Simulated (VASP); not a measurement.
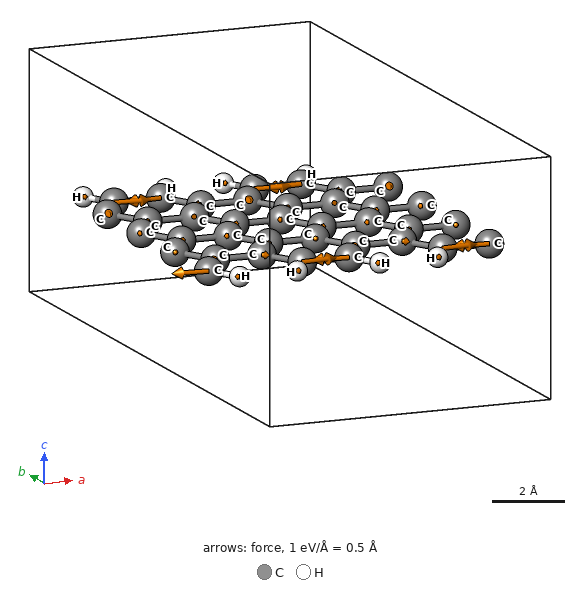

Starting geometry of a slab of composition HC4 with the computed forces as orange arrows. Style: ball-and-stick. Shown: the 2 repeat of the cell, with the vacuum cut short, from a free direction.

The run lets the atoms move in a fixed cell.

All numbers below come from Kohn-Sham DFT of a periodic cell, PBE, VASP PAW PBE potentials, recommended in VASP 6.6.1.

Input file:
```
SYSTEM = HC4
PREC = Accurate ; ENCUT = 500
EDIFF = 1E-6 ; ISMEAR = 0
SIGMA = 0.05 ; LREAL = .FALSE.
LASPH = .TRUE. ; NELM = 60
ALGO = Fast ; ISIF = 2
LWAVE = .FALSE. ; LCHARG = .FALSE.
GGA = PE ; IBRION = 2
NSW = 40 ; EDIFFG = -0.01
```

Command:
```bash
cat potpaw_PBE.64/C/POTCAR potpaw_PBE.64/H/POTCAR > POTCAR
mpirun -np 1 vasp_std > vasp.out
```

Q: Is this structure relaxed? If not, where do the atoms go?

A: It isn't relaxed: the largest force vector, on C atoms, is 2.22 eV/Å. The final displacements follow the starting forces only in part (cosine between the two patterns 0.57). Over 23 geometry steps the energy falls by 0.180 eV per cell of the calculation. Largest force component: 2.2 eV/Å at the start, 0.0059 eV/Å at the end. The largest moves relative to the structure's centre, 0.056 Å, are those of H atoms. Largest moves by element: H 0.056 Å, C 0.028 Å. The cell stays as it was. Near-neighbour distances that change, for instance: C–C 1.420 → 1.364 Å, C–C 1.420 → 1.428 Å. At step 1 the optimiser overshot: the energy rose above the start, and later steps came back.

The PBE relaxation behind this (20 atoms in its input) took 42 min on one MPI rank of Intel Xeon 6975P-C (Granite Rapids). The host was shared with other jobs.
